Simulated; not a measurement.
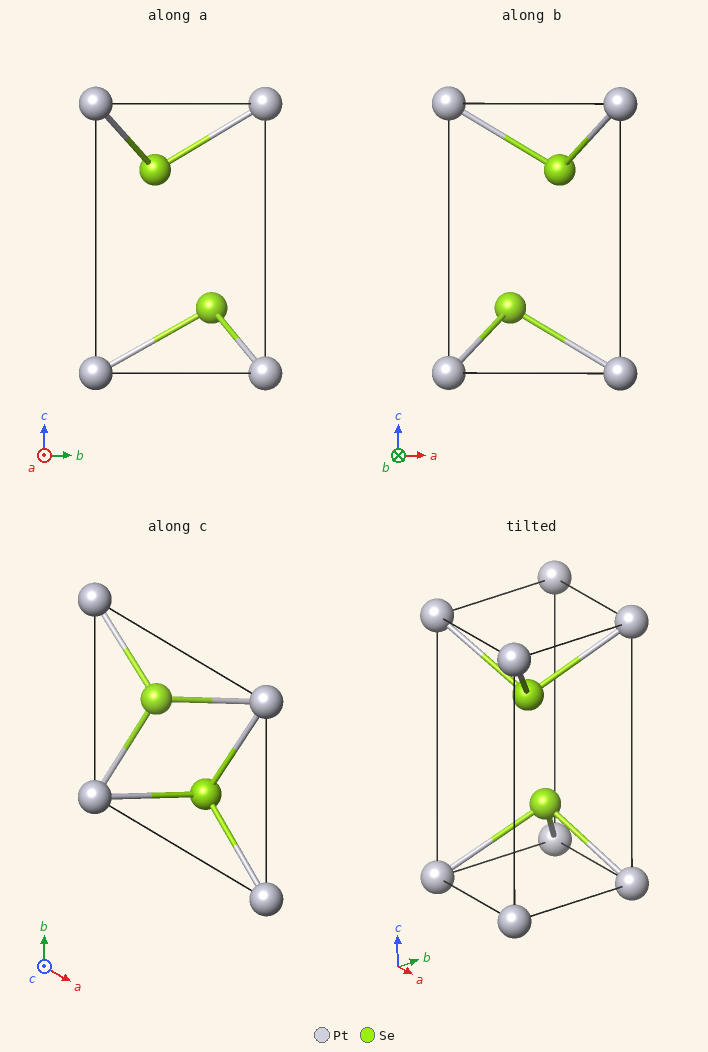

A ball-and-stick picture of a crystal structure, seen along the a axis, along the b axis, along the c axis and slightly off an axis. The box is the unit cell; atoms on or close to its faces, edges and corners are drawn wherever they repeat.

Lattice parameters: a = 3.7795 Å, b = 3.7357 Å, c = 5.0992 Å, α = 89.944°, β = 90.207°, γ = 120.807°.

Convert the drawing into a CIF in P1 with every atom of the cell, with free fractional coordinates to two decimals.

```cif
data_structure
_symmetry_space_group_name_H-M 'P 1'
_symmetry_Int_Tables_number 1
_cell_length_a 3.7795
_cell_length_b 3.7357
_cell_length_c 5.0992
_cell_angle_alpha 89.944
_cell_angle_beta 90.207
_cell_angle_gamma 120.807
_cell_volume 61.84
loop_
_atom_site_label
_atom_site_type_symbol
_atom_site_fract_x
_atom_site_fract_y
_atom_site_fract_z
_atom_site_occupancy
Pt1 Pt 0.00 0.00 0.00 1
Se1 Se 0.36 0.68 0.24 1
Se2 Se 0.65 0.35 0.75 1
```

Where the cell comes from: a known structure type with the cell strained and the atoms shaken on purpose. No relaxation was applied. A calculation with the program used it as input.

At this level of theory the cell isn't at rest (compressed, at 6 GPa and force components up to 0.9 eV/Å), so its distances can differ from those at equilibrium, the more so the softer the solid.

The run behind this (3 atoms in its input) took 64 s on 2 threads (processor not recorded). Command: `dft run input.yaml --threads 2 --pin off --max-ram 2560MiB --backend cpu --events-out ev --progress --plain --runs-dir out`. The program was a development build.
